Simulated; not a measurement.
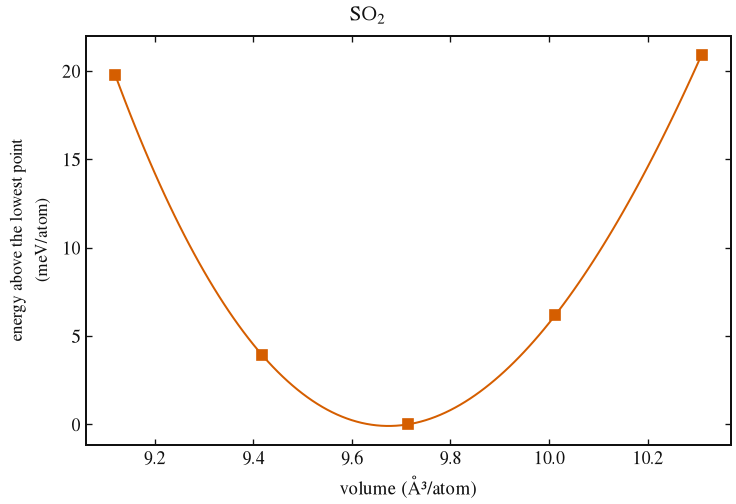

The figure shows the energy above the lowest point against volume for SO₂, space group Fm-3m (No. 225) (one of a set of cubic test structures, which need not be the stable phase).

Computed with a development build: equation of state of a cubic crystal from periodic Kohn-Sham density functional theory without spin, third-order Birch-Murnaghan fit to the free energies; pressure corrected for the finite basis. Level: r2SCAN.

structure type fluorite; atoms in cell 3; space group number 225; lattice centring face-centred primitive; k mesh 12×12×12; occupation method Fermi–Dirac; occupation width 0.1 eV; wave cutoff 700 eV; datasets hard PAW; density tolerance 1e−09 eV; bands 13; density cutoff ratio 4; search for lower states default; xc grid level 2.

From this curve and the settings, what does the calculation give for the pressure at the same points?

The pressure falls from 12.1 GPa at volume 9.12 Å³/atom to −10.0 GPa at 10.31 Å³/atom, and changes sign near 9.68 Å³/atom.

```tsv
volume (Å³/atom)	pressure (GPa)
9.12	12.1
9.42	5.2
9.71	-0.8
10.01	-5.8
10.31	-10.0
```

Caveats: cubic model structure, not the ambient form; pseudopotentials made with PBE, not this functional.
